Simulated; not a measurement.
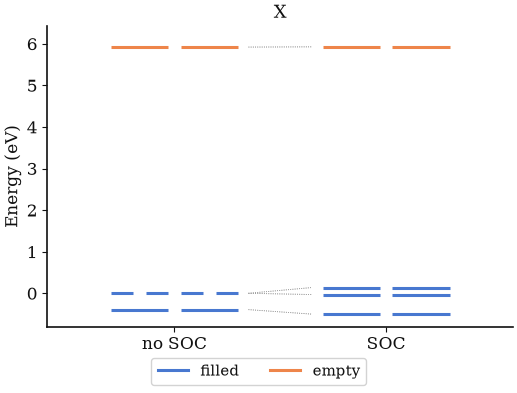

Levels at X, each bar one state with spin counted. Zero is the valence top without spin-orbit coupling, and the two sets are aligned on the mean of the six top valence states at X.

System: zincblende RbBr, space group F-43m (No. 216), 2 atoms in the primitive cell, relaxed with r2SCAN; cubic a = 7.739 Å. Run without spin-orbit coupling: PBE, built-in PAW set, 6×6×6 k mesh, 420 eV cutoff, Fermi-Dirac smearing of 0.02 eV. Run with it: PBE, built-in PAW set, 6×6×6 k mesh, 420 eV cutoff, fixed occupations. Neither carries moments.

How does spin-orbit coupling change the valence top at X?

Answer. Without it a twofold level lies 0.393 eV above a single one. The coupling mixes them into three pairs, the lower two 0.169 and 0.640 eV under the top one.

What happens to the direct gaps?

Answer. The vertical gap goes from 5.92 to 5.79 eV at X.

And the smallest gap over all k points computed?

Answer. It narrows from 4.08 eV (valence top at X, conduction bottom at Γ) to 3.94 eV.

LDA, GGA and most meta-GGA functionals understate gaps. The usual form of RbBr is rocksalt.

Of two timed runs behind this (inputs of 2 atoms), the shorter needed 1.2 s of wall time and the longer 8.5 s, on 2 to 4 threads of Arm Neoverse V1 (where recorded). For example: PBE single point, 1.2 s on 4 threads. Some hosts were shared with other jobs. The program was a development build.
